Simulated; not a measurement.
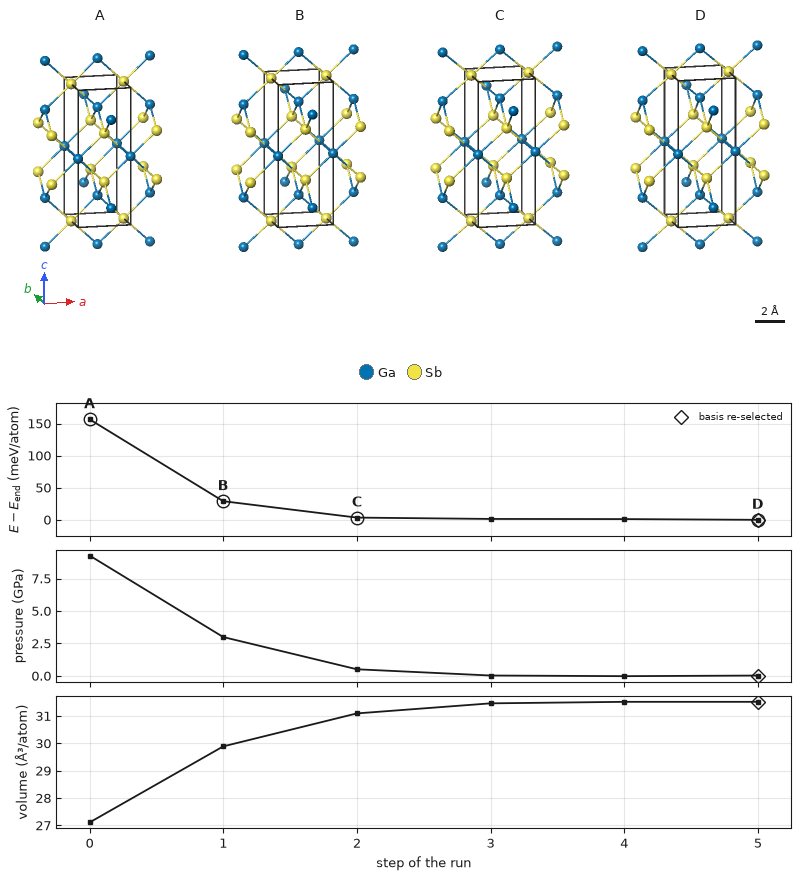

Frames of a relaxation of crystalline GaSb (a generated structure, set up in Pmmm) (coarse preliminary run), marked on the history of the run. The picture is a ball-and-stick view of the cell of the calculation, seen slightly off an axis.

These are results of DFT PBE, scalar-relativistic, plane waves, PAW, not measurements. Set-up: plane-wave cutoff 420 eV; k-point mesh 4 × 4 × 2; occupations gaussian; smearing width 0.1 eV; no spin polarisation; cell and atoms relaxed; force threshold 0.04 eV/Å; at most 70 steps.

**What happens along the run?**

The energy falls by 157 meV per atom in 4 accepted moves (5 points after the start). The largest force component goes from 0.22 to 0.0088 eV/Å. Pressure: 9.27 GPa at the start and 0.03 GPa at the end. At 1 point the geometry stayed and the basis and grid were re-selected for the new cell (energy shift of 1.2 meV per atom at most each time). The largest moves relative to the cell, 0.10 Å, are those of Ga atoms. By element the largest moves are Ga 0.10 Å, Sb 0.04 Å. Cell: a 3.809 → 4.167 Å (+9.4 %), b 4.299 → 4.272 Å (−0.6 %), c 9.934 → 10.624 Å (+6.9 %). Volume +16.3 %. Among the contacts that change: Ga–Sb 2.599 → 2.787 Å, Ga–Sb 2.599 → 2.748 Å, Ga–Sb 2.582 → 2.711 Å. Bond angles that change, for instance: Sb–Ga–Sb 112.8° → 104.0°, Ga–Sb–Ga 112.8° → 104.0°, Sb–Ga–Sb 94.2° → 98.6°. The space group stays Pmmm (No. 47). The run took 74 s on 1 thread of Arm Neoverse V1 (shared host), peak memory 0.48 GiB. Energy changes below include the shifts from bases selected anew. From step 0 to 1: Ga atoms move most (0.05 Å), volume +10.3 %, energy −128 meV per atom. From step 1 to 2: Ga and Sb atoms move most (0.06 Å), volume +4.0 %, energy −25.5 meV per atom. From step 2 to 5: Sb atoms move most (0.03 Å), volume +1.4 %, energy −3.5 meV per atom.

Limits of the set-up: the k-point mesh may be coarse for a cell with partly filled bands.
